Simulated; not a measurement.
# HC₁₈N (slab): what the fields show

Input file:

```
crystal:
  lattice:
    - [7.398, 0.0, 0.0]
    - [-3.699, 6.406856, 0.0]
    - [0.0, 0.0, 11.0]
  atoms:
    - { symbol: C, position: [0.0, 0.0, 0.0909091] }
    - { symbol: C, position: [0.2222222, 0.1111111, 0.0909091] }
    - { symbol: C, position: [0.0, 0.3333333, 0.0909091] }
    - { symbol: C, position: [0.2222222, 0.4444444, 0.0909091] }
    - { symbol: C, position: [0.0, 0.6666667, 0.0909091] }
    - { symbol: C, position: [0.2222222, 0.7777778, 0.0909091] }
    - { symbol: C, position: [0.3333333, 0.0, 0.0909091] }
    - { symbol: C, position: [0.5555556, 0.1111111, 0.0909091] }
    - { symbol: C, position: [0.3333333, 0.3333333, 0.0909091] }
    - { symbol: C, position: [0.5555556, 0.4444444, 0.0909091] }
    - { symbol: C, position: [0.3333333, 0.6666667, 0.0909091] }
    - { symbol: C, position: [0.5555556, 0.7777778, 0.0909091] }
    - { symbol: C, position: [0.6666667, 0.0, 0.0909091] }
    - { symbol: C, position: [0.8888889, 0.1111111, 0.0909091] }
    - { symbol: C, position: [0.6666667, 0.3333333, 0.0909091] }
    - { symbol: C, position: [0.8888889, 0.4444444, 0.0909091] }
    - { symbol: C, position: [0.6666667, 0.6666667, 0.0909091] }
    - { symbol: C, position: [0.8888889, 0.7777778, 0.0909091] }
    - { symbol: "N", position: [0.4106807, 0.8142012, 0.1963636] }
    - { symbol: H, position: [0.4258477, 0.8249763, 0.29] }
basis:
  ecutwfc: 500.0
kpoints:
  mp_grid: { grid: [2, 2, 1] }
hamiltonian:
  xc: r2scan
  dispersion: d3bj
scf:
  occupations: { method: gaussian, width: 0.05 }
  lower_state_search: "off"
relax:
  f_tol: 0.03
  max_steps: 60
  adjacent_minimum: "off"
output:
  write_density: true
  write_potential: true
  elf: true
  volumetric_format: npy
```

Launched as:

```sh
dft run input.yaml --threads 2 --pin off --max-ram 5120MiB --backend cpu --events-out ev --progress --plain --runs-dir out
```

The fields are those of the run's last geometry, not of the input's.

Level of theory: DFT r2SCAN-D3(BJ), scalar-relativistic, plane waves, PAW.

Core electrons are frozen (PAW), and the valence fields are smoothed inside the atomic spheres.

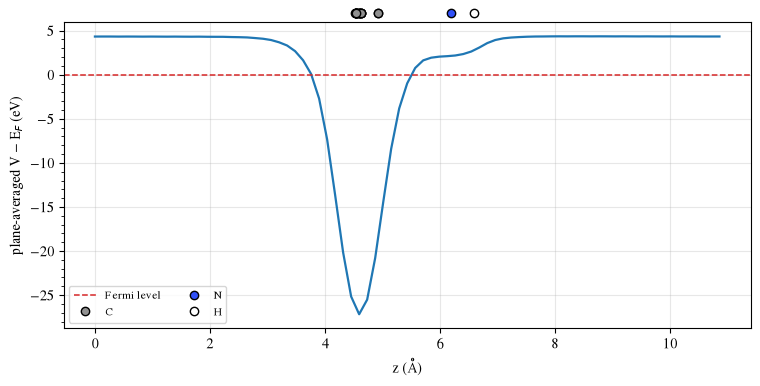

Figure 1. Plane average of the electrostatic potential energy of an electron across the slab. Circles mark the heights of the atoms.

**How far above the Fermi level of the calculation is the vacuum level?**

4.3 eV.

**How thick is the slab, and how wide the vacuum?**

The outermost nuclei are 2.1 Å apart, in 2 atomic planes; the rest of the cell's height, 8.9 Å, is vacuum.

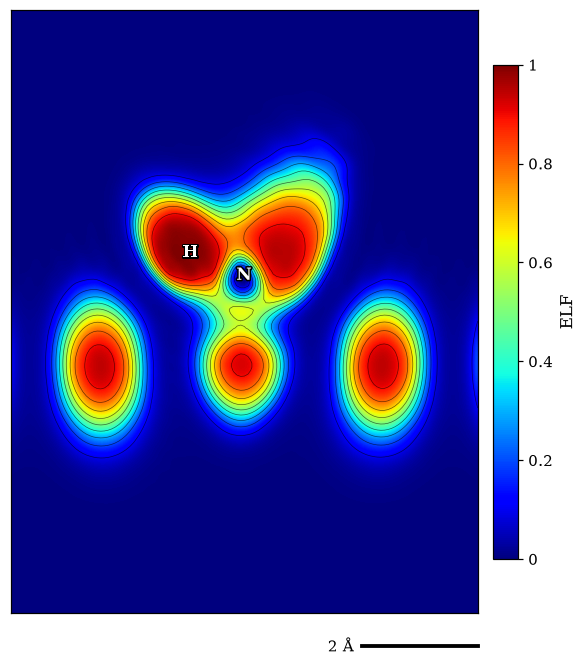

Figure 2. ELF on the (100) plane of the calculation cell, a cut from vacuum to vacuum.

**Describe what can be read from this map.**

- The section cuts through N and H sites.
- Atoms just off the plane (C, 0.7 Å away) can leave unmarked features too.
- N–H (1.02 Å): the ELF climbs to about 1 towards the hydrogen, as it does in any bond to H (an ordinary covalent bond to hydrogen).
- The ELF also peaks beside N, away from the bonds: lone-pair regions.

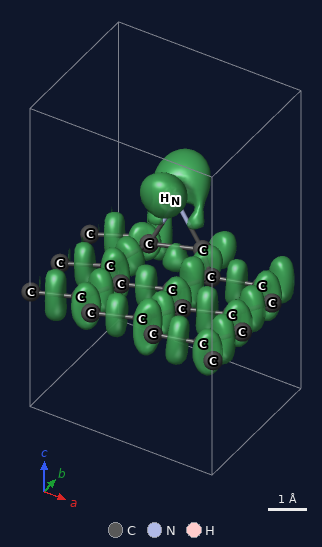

Figure 3. Isosurface of the electron localisation function at 0.8 (green), seen at an oblique angle. Only the valence region is drawn (cores and ρ < 0.01 e/Å³ removed). Sticks mark near contacts.

**Identify the bonds, lone pairs and shells in this picture.**

The ELF exceeds this value in 27 regions between bonded C–C atoms (shared pairs), one region around a hydrogen nucleus and one region on N in which the atom's valence shell and bonds are merged, counted in one cell of 20 atoms. Counts are for one cell; the picture repeats the cell along the surface. Along the contacts the grid gives the following. C–C (1.39 Å): the ELF peaks at about 0.95 between the atoms, as expected for localised, covalent bonding.

The r2SCAN-D3(BJ) relaxation behind this (20 atoms in its input) needed 3.5 min of wall time on 2 threads of Intel Xeon Platinum 8488C (Sapphire Rapids), with a peak memory of 1.8 GiB. The host was shared with other jobs. The program was a development build.
